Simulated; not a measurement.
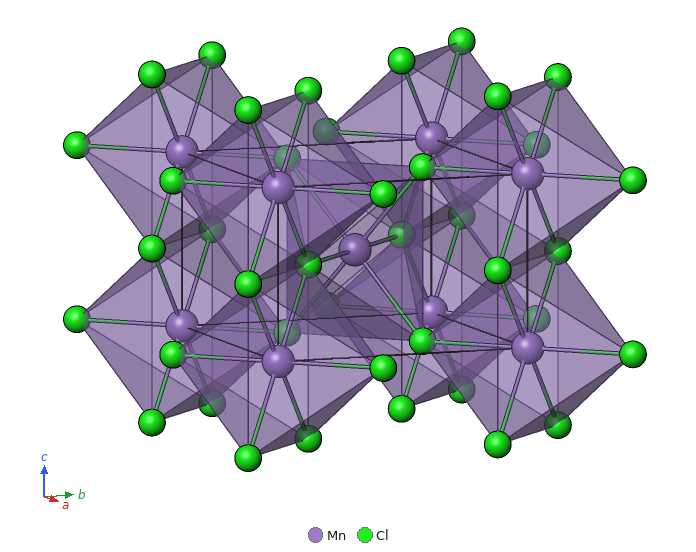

The figure gives a polyhedral picture of the atoms, viewed slightly off an axis. The lines enclose the conventional unit cell; boundary atoms appear with their images. Some atoms of the next cells are drawn as well.

MnCl2, space group P4_2/mnm (No. 136), a = 6.05 Å, b = 6.05 Å, c = 3.97 Å, α = 90.00°, β = 90.00°, γ = 90.00°.

Level of theory: DFT, PAW plane waves, PBE+U. Settings were a 420 eV plane-wave basis, a 4×4×6 k-point mesh, Fermi-Dirac smearing of 0.042 eV, U_eff = 1.63 eV on Mn d, collinear spins. The state is antiferromagnetic, in a cell of 6 atoms.

Does it come out as a metal, or with a gap?

Answer. An insulator at this level, with a gap of 3.09 eV on the k-mesh (the true edges may lie between mesh points, so the gap can be somewhat smaller).

State the hydrostatic pressure.

Answer. The computed pressure is -2.0 GPa (stretched: it would shrink). The stress isn't hydrostatic: its largest component is 3.3 GPa in size.

Provenance: a generated cell, made by putting these elements into a known structure type (the compound may or may not exist in this form); not relaxed. A calculation with the program used it as input.

The run behind this (6 atoms in its input) took 1.7 min of wall time on one thread (processor not recorded). The program was a development build.
